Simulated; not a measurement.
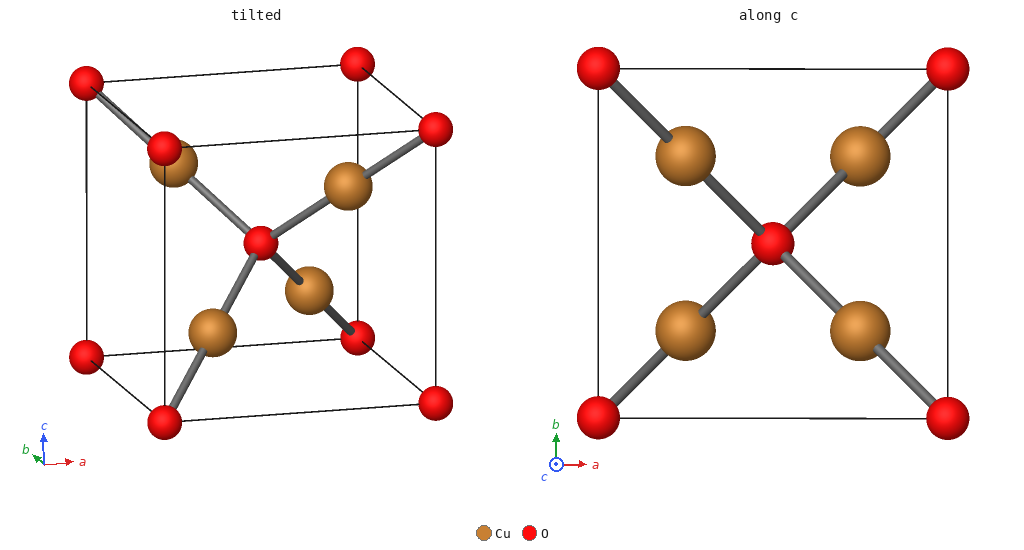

Crystal structure, ball-and-stick style, seen slightly off an axis and along the c axis. Lines trace the edges of the unit cell. Cell: a = 4.30 Å, b = 4.30 Å, c = 4.30 Å, α = 89.90°, β = 89.90°, γ = 90.10°.

The initial geometry was a structure based on an entry of the Crystallography Open Database. Earlier steps of the study may have refined or changed the cell and positions. The program was used for an electronic-structure calculation on it.

### Caption:

The stoichiometry is Cu2O. Strictly the space group is R-3m (No. 166, within 0.01 Å). It is a distorted form of a primitive cubic structure, space group Pn-3m (No. 224) within 0.25 Å: cuprite (Cu₂O) type. The cell has 6 atoms, namely 4 Cu, 2 O. Cu is coordinated by two O in a linear arrangement at about 1.9 Å. Each O is bonded to four Cu in a tetrahedral arrangement at about 1.9 Å. The bonds build a three-dimensional framework.

Level of theory and settings: DFT PBE, scalar-relativistic, plane waves, PAW, plane-wave cutoff 420 eV, k-points about 0.12 Å⁻¹ apart, Gaussian smearing of 0.02 eV, no spin polarisation.

### How large a gap does the method give, if there is one?

A semiconductor at this level, with a gap of 0.47 eV, direct.

### What charge does Bader's analysis assign to each element?

Cu +0.54 e; O -1.08 e.

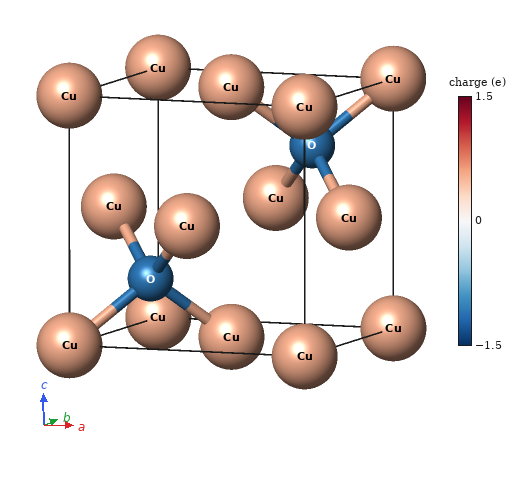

The atoms coloured by those charges. The run's cell of 6 atoms is drawn, so axes and origin can differ from the first picture.

### Do the forces and the stress vanish for this geometry?

Yes. All forces vanish to within 0.01 eV/Å. The pressure is 0.0 GPa, close to zero.

Timing: the PBE single point behind this (6 atoms in its input) needed 3.6 min of wall time on one thread of Arm Neoverse V1, with a peak memory of 1.5 GiB. Launch command: `dft run input.yaml --threads 1 --pin off --max-ram 2560MiB --backend cpu --events-out ev --progress --plain --runs-dir out`. The host was shared, and the program was a development build.
